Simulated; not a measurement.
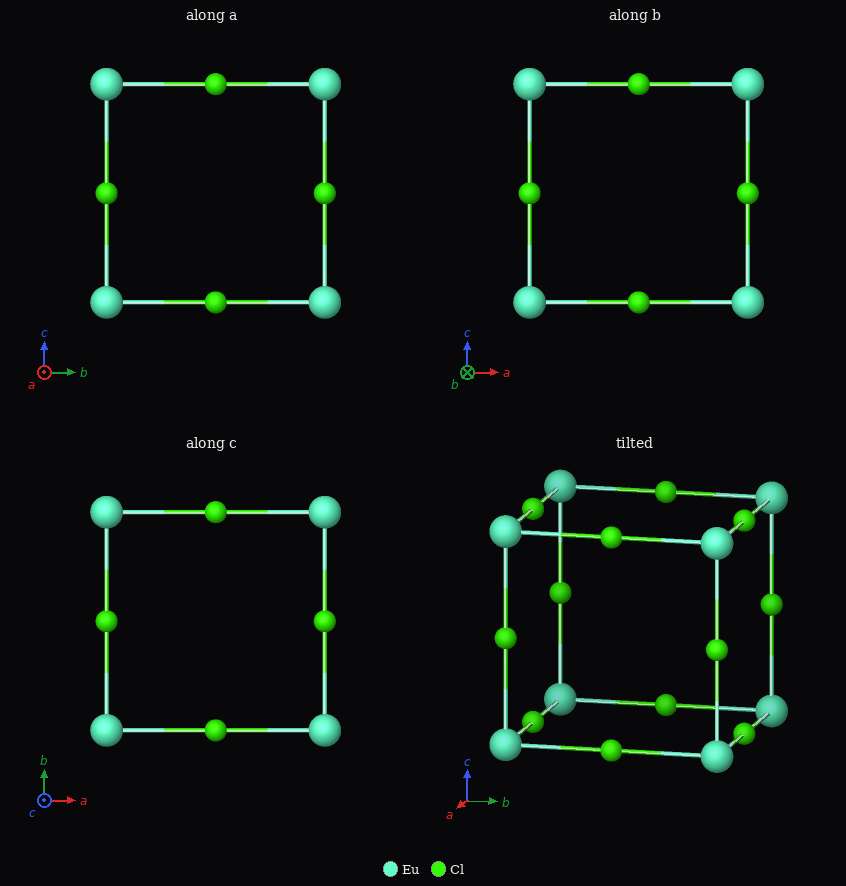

The structure above is drawn in ball-and-stick style and viewed along the a axis, along the b axis, along the c axis and slightly off an axis. The conventional unit cell is drawn as a box.

Lattice parameters: a = 5.3944 Å, b = 5.3944 Å, c = 5.3944 Å, α = 90.000°, β = 90.000°, γ = 90.000°.

> Put the structure into a CIF with its space group and independent sites.

```cif
data_structure
_symmetry_space_group_name_H-M 'P m -3 m'
_symmetry_Int_Tables_number 221
_cell_length_a 5.3944
_cell_length_b 5.3944
_cell_length_c 5.3944
_cell_angle_alpha 90.000
_cell_angle_beta 90.000
_cell_angle_gamma 90.000
_cell_volume 156.97
loop_
_atom_site_label
_atom_site_type_symbol
_atom_site_symmetry_multiplicity
_atom_site_Wyckoff_symbol
_atom_site_fract_x
_atom_site_fract_y
_atom_site_fract_z
_atom_site_occupancy
Eu1 Eu 1 a 0.0000 0.0000 0.0000 1
Cl1 Cl 3 d 0.5000 0.0000 0.0000 1
```

It goes back to a structure type filled with these elements by a generator (whether the compound takes this form wasn't checked). Earlier steps of the study, as a rule a relaxation of our own, may have changed the cell and positions, so they can lie some per cent off the listed ones. It was the input of a calculation with the program.

The PBE+U single point behind this (8 atoms in its input) took 3.3 min of wall time on 2 threads of Arm Neoverse V2, with a peak memory of 1.4 GiB. Launch command: `dft run input.yaml --threads 2 --pin off --max-ram 2662MiB --backend cpu --events-out ev --progress --plain --runs-dir out`. The host was shared, and the program was a development build.
